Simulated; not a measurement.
# Formation energy and levels of the antisite Al_N in AlN (F-43m)

Charge states of Al_N in AlN (F-43m), set against the band edges. Model: a cell of 54 host atoms with 1 N taken out and 1 Al put in.

Main program and level: unnamed code; place-levels on r2SCAN runs: charge-transition levels and formation energies with image-charge correction and potential alignment at the atomic sites.

## 1. The starting structure

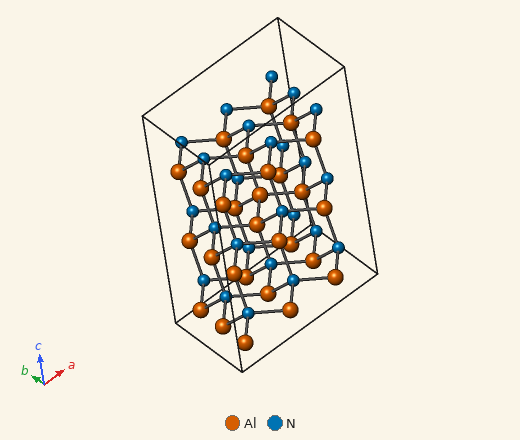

Start, viewed slightly off an axis; aluminium orange, nitrogen blue.

The cell holds 54 atoms: 28 Al and 26 N. Cell: a = 9.270 Å, b = 9.270 Å, c = 9.270 Å, α = 60.0°, β = 60.0°, γ = 60.0°. It derives from AlN (space group F-43m). Nearest the centre at fractional (0.417, 0.417, 0.417): Al28 at 0.00 Å, Al27 at 1.89 Å, Al45 at 1.89 Å, Al33 at 1.89 Å, Al29 at 1.89 Å, N40 at 3.09 Å, N44 at 3.09 Å, N34 at 3.09 Å.

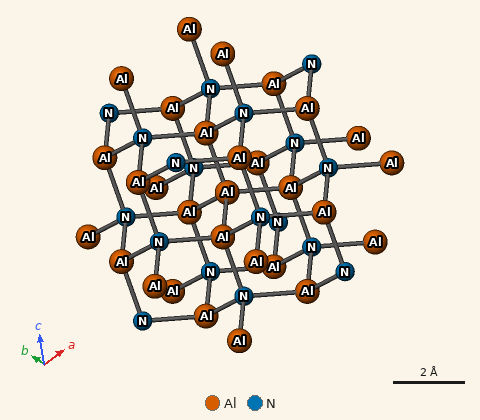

The atoms within 5 Å of the centre.

Structure file:

```xyz
54
Lattice="0.0000 6.5546 6.5546 6.5546 0.0000 6.5546 6.5546 6.5546 0.0000" Properties=species:S:1:pos:R:3 pbc="T T T"
Al    0.0000    0.0000    0.0000
N     1.0924    1.0924    1.0924
Al    2.1849    2.1849    0.0000
N     3.2773    3.2773    1.0924
Al    4.3698    4.3698    0.0000
N     5.4622    5.4622    1.0924
Al    2.1849    0.0000    2.1849
N     3.2773    1.0924    3.2773
Al    4.3698    2.1849    2.1849
N     5.4622    3.2773    3.2773
Al    6.5546    4.3698    2.1849
N     7.6471    5.4622    3.2773
Al    4.3698    0.0000    4.3698
N     5.4622    1.0924    5.4622
Al    6.5546    2.1849    4.3698
N     7.6471    3.2773    5.4622
Al    8.7395    4.3698    4.3698
N     9.8320    5.4622    5.4622
Al    0.0000    2.1849    2.1849
N     1.0924    3.2773    3.2773
Al    2.1849    4.3698    2.1849
N     3.2773    5.4622    3.2773
Al    4.3698    6.5546    2.1849
N     5.4622    7.6471    3.2773
Al    2.1849    2.1849    4.3698
N     3.2773    3.2773    5.4622
Al    4.3698    4.3698    4.3698
Al    5.4622    5.4622    5.4622
Al    6.5546    6.5546    4.3698
N     7.6471    7.6471    5.4622
Al    4.3698    2.1849    6.5546
N     5.4622    3.2773    7.6471
Al    6.5546    4.3698    6.5546
N     7.6471    5.4622    7.6471
Al    8.7395    6.5546    6.5546
N     9.8320    7.6471    7.6471
Al    0.0000    4.3698    4.3698
N     1.0924    5.4622    5.4622
Al    2.1849    6.5546    4.3698
N     3.2773    7.6471    5.4622
Al    4.3698    8.7395    4.3698
N     5.4622    9.8320    5.4622
Al    2.1849    4.3698    6.5546
N     3.2773    5.4622    7.6471
Al    4.3698    6.5546    6.5546
N     5.4622    7.6471    7.6471
Al    6.5546    8.7395    6.5546
N     7.6471    9.8320    7.6471
Al    4.3698    4.3698    8.7395
N     5.4622    5.4622    9.8320
Al    6.5546    6.5546    8.7395
N     7.6471    7.6471    9.8320
Al    8.7395    8.7395    8.7395
N     9.8320    9.8320    9.8320
```

The host's dielectric constants go in as inputs: 4.64 for the electrons alone, 8.52 with the ions, computed on the host (DFPT, PBEsol, on the r2SCAN cell), and a cell off the functional's own equilibrium shifts the ionic part.

The cell's shortest repeat is 9.3 Å.

## 2. The runs of each charge state

Levels follow from differences of total energies between charge states, each relaxed by itself.

Each atom starts 0.05 Å or so off its site in a random direction: a symmetric start keeps its symmetry, and would miss off-centre moves and Jahn–Teller distortions. Forces are taken at one point at (¼, ¼, ¼). The cell holds 2 electrons more than the neutral one, with a uniform background that keeps it neutral on the whole.

The sampling was tested on the host first: at the k-points planned (1x1x1 shifted 0.25 0.25 0.25) its energy lies 0.045 eV an atom from the dense-mesh value, so the final energies take a denser sampling.

One of the inputs; charge, spin and start change from state to state.

The input, qm2.relax/input.yaml:

```yaml
crystal:
  lattice:
    - [0.0, 2.18487925, 2.18487925]
    - [2.18487925, 0.0, 2.18487925]
    - [2.18487925, 2.18487925, 0.0]
  atoms:
    - { symbol: Al, position: [0.0, 0.0, 0.0] }
    - { symbol: "N", position: [0.25, 0.25, 0.25] }
  supercell: [3, 3, 3]
  defects: [{ substitution: { at: 27, symbol: Al } }]
total_charge: -2
basis:
  ecutwfc: 500
  xc_grid: 2
hamiltonian:
  xc: r2scan
kpoints:
  mp_grid: { grid: [1, 1, 1], shift: [0.25, 0.25, 0.25] }
scf:
  occupations: { method: fixed }
  max_iter: 80
output:
  forces: true
  charged_corrections: { epsilon: 4.64, static_epsilon: 8.52 }
relax:
  f_tol: 0.02
  max_steps: 80
  random_displacement: { amplitude: 0.05, seed: 9921 }
checkpoint:
  write: "../qm2.relax.run"
  compress: false
  write_wavefunctions: true
  write_every: 100000
```

Run with:

```bash
> dft run input.yaml --threads 4 --pin off --max-ram 7536MiB --backend cpu --events-out ev --progress --plain --runs-dir out
```

Defect states can disperse in a cell of this size, so the energy is taken again at a 2×2×2 shifted mesh, on the relaxed structure.

The run of this state that the levels use, under r2SCAN:

The input, qm2.point/input.yaml:

```yaml
crystal:
  checkpoint: "../qm2.relax.run"
  host: checkpoint
total_charge: -2
basis:
  ecutwfc: 500
  xc_grid: 2
hamiltonian:
  xc: r2scan
kpoints:
  mp_grid: { grid: [2, 2, 2], shift: [0.5, 0.5, 0.5] }
scf:
  occupations: { method: fermi_dirac, width: 0.01 }
  max_iter: 80
output:
  forces: true
  eigenvalues: true
  charged_corrections:
    epsilon: 4.64
    static_epsilon: 8.52
    defect_position: [0.416667, 0.416667, 0.416667]
  eigenstates: { localisation: true }
  populations: true
checkpoint:
  read: "../qm2.relax.run"
  write: "../qm2.point.run"
  compress: false
  write_wavefunctions: false
  write_every: 100000
```

Relaxations under r2SCAN at one point at (¼, ¼, ¼); times on 4 threads of Arm Neoverse V1, shared host:

| charge | moment (μB) | occupations | outcome | steps | largest displacement against the far atoms (Å) | time |
| --- | --- | --- | --- | --- | --- | --- |
| −2 | 0 | fixed | converged | 8 | 0.28 | 63 s |
| −1 | 1 | fixed | converged | 9 | 0.34 | 3 min |
| 0 | 0 | fixed | not converged | - | - | 45 s |
| 0 | 0 | fermi-dirac | converged | 23 | 0.95 | 3.1 min |
| +1 | 1 | fixed | converged | 9 | 0.40 | 5.6 min |
| +2 | 0 | fixed | converged | 24 | 1.79 | 2.8 min |
| −2 | 2 | fixed | converged | 10 | 0.51 | 3.4 min |
| 0 | 2 | fixed | converged | 7 | 0.40 | 2.3 min |
| +2 | 2 | fixed | converged | 35 | 1.71 | 11 min |

Single points under r2SCAN at a 2×2×2 shifted mesh; times on 4 threads of Arm Neoverse V1, shared host:

| charge | moment (μB) | occupations | outcome | time |
| --- | --- | --- | --- | --- |
| −2 | 0 | fermi-dirac | converged | 46 s |
| −1 | 1 | fermi-dirac | converged | 2 min |
| 0 | 0 | fermi-dirac | converged | 46 s |
| +1 | 1 | fermi-dirac | converged | 2.4 min |
| +2 | 0 | fermi-dirac | converged | 44 s |
| −2 | 2 | fermi-dirac | converged | 1.9 min |
| 0 | 2 | fermi-dirac | converged | 2.3 min |
| +2 | 2 | fermi-dirac | converged | 2.3 min |

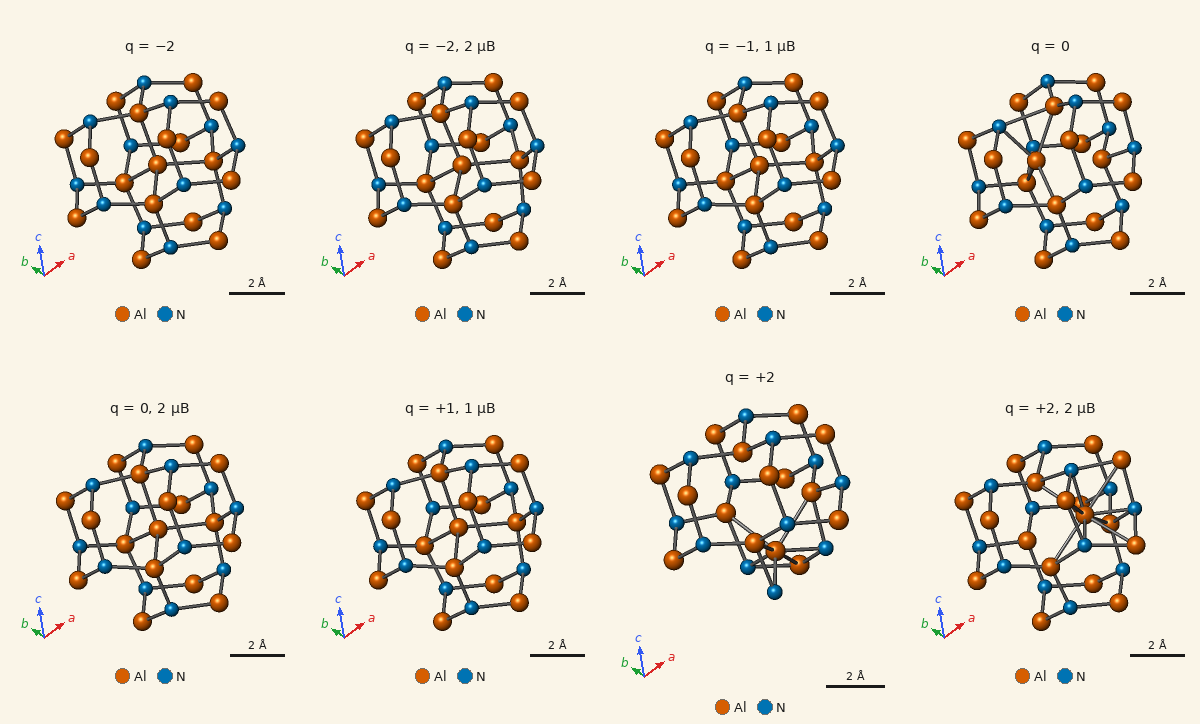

The structures near the centre after relaxation with r2SCAN, by charge.

Distances (Å) from Al28 to the nearest atoms after relaxation with r2SCAN:

| charge | moment (μB) | 1. | 2. | 3. | 4. | 5. | 6. |
| --- | --- | --- | --- | --- | --- | --- | --- |
| −2 | 0 | Al 2.16 | Al 2.16 | Al 2.16 | Al 2.17 | N 3.18 | N 3.18 |
| −2 | 2 | Al 2.21 | Al 2.21 | Al 2.21 | Al 2.26 | N 3.05 | N 3.06 |
| −1 | 1 | Al 2.18 | Al 2.19 | Al 2.19 | Al 2.22 | N 3.11 | N 3.11 |
| 0 | 0 | N 2.03 | Al 2.17 | Al 2.23 | Al 2.24 | Al 2.59 | N 2.65 |
| 0 | 2 | Al 2.19 | Al 2.25 | Al 2.25 | Al 2.25 | N 3.12 | N 3.12 |
| +1 | 1 | Al 2.26 | Al 2.28 | Al 2.28 | Al 2.29 | N 3.13 | N 3.14 |
| +2 | 0 | N 1.87 | N 1.87 | N 1.87 | Al 2.27 | Al 2.40 | Al 2.40 |
| +2 | 2 | N 1.88 | N 1.90 | N 1.91 | Al 2.31 | Al 2.32 | Al 2.38 |

[end of part 1 of 2]

[Logs are printed without paths, hosts, clocks, repeated set-up lines and the standing remarks that a program may print on its own settings, such as how far it seeks lower states.]

[Hosts, paths, dates, database ids (printed as entryN), source tags and the programs' standing remarks are cut or masked in the printed files.]

[Where a table of states has a column of steps, it counts the stored structures, which are thinned; the runs took as many ionic steps or more.]

[A defect's name tells the site on which it was built; relaxed atoms can leave that site.]

[For some hosts the program warned that the k-mesh of the response run may be too coarse for force constants and the static dielectric constant; such warnings are not shown here.]
